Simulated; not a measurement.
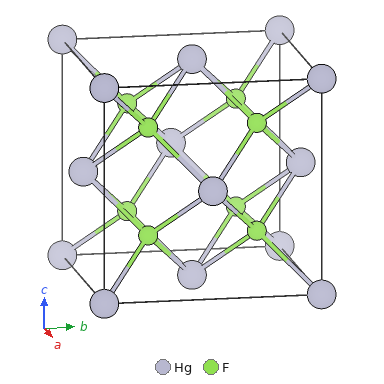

System: HgF₂, space group Fm-3m (No. 225) (cell built by us, not taken from a database). The picture shows the conventional cell.

Starting cell:
```cif
data_structure
_symmetry_space_group_name_H-M 'P 1'
_symmetry_Int_Tables_number 1
_cell_length_a 3.9168
_cell_length_b 3.9168
_cell_length_c 3.9168
_cell_angle_alpha 60.000
_cell_angle_beta 60.000
_cell_angle_gamma 60.000
_cell_volume 42.49
loop_
_atom_site_label
_atom_site_type_symbol
_atom_site_fract_x
_atom_site_fract_y
_atom_site_fract_z
_atom_site_occupancy
Hg1 Hg 0.00000 0.00000 0.00000 1
F1 F 0.25000 0.25000 0.25000 1
F2 F 0.75000 0.75000 0.75000 1
```

How it was computed, with an electronic-structure code: perturbation theory at the zone centre of a relaxed insulator, optical modes (intensities summed over a level), dielectric tensors and Born charges, a negative frequency is imaginary, spin-unpolarised plane waves. Level: PBEsol, no spin-orbit coupling.

periodic directions 3; potentials PAW; wave cutoff 420 eV; k mesh 6×6×6.

Describe the result: the infrared spectrum of the zone-centre phonons.

The strongest infrared line is at 185.6 cm⁻¹, the only infrared-active level.

| frequency (cm⁻¹) | degeneracy | infrared ((debye/Å)²/amu) |
| --- | --- | --- |
| 185.6 | 3 | 16.2 |
| 234.7 | 3 | 0 |

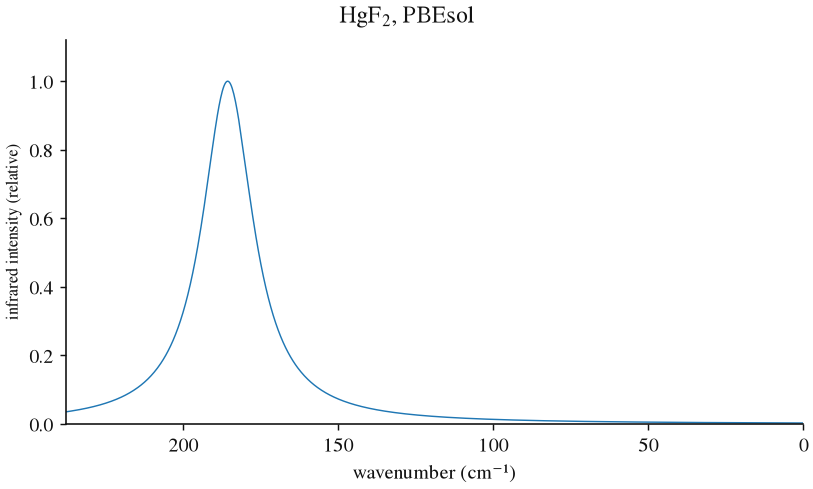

Lines are broadened by Lorentzians of 20 cm⁻¹ full width; the spectrum is scaled to its strongest line. These are zero-field (TO) frequencies; inactive modes don't show.

Caveats: response not fully shown to be converged on the k mesh.

The PBEsol phonon run behind this took 42 s on 2 threads of Arm Neoverse N1, with a peak memory of 0.49 GiB. Launch command: `dft run input.yaml --threads 2 --pin off --max-ram 2211MiB --backend cpu --events-out ev --progress --plain --runs-dir out`. The host was shared, and the program was a development build.
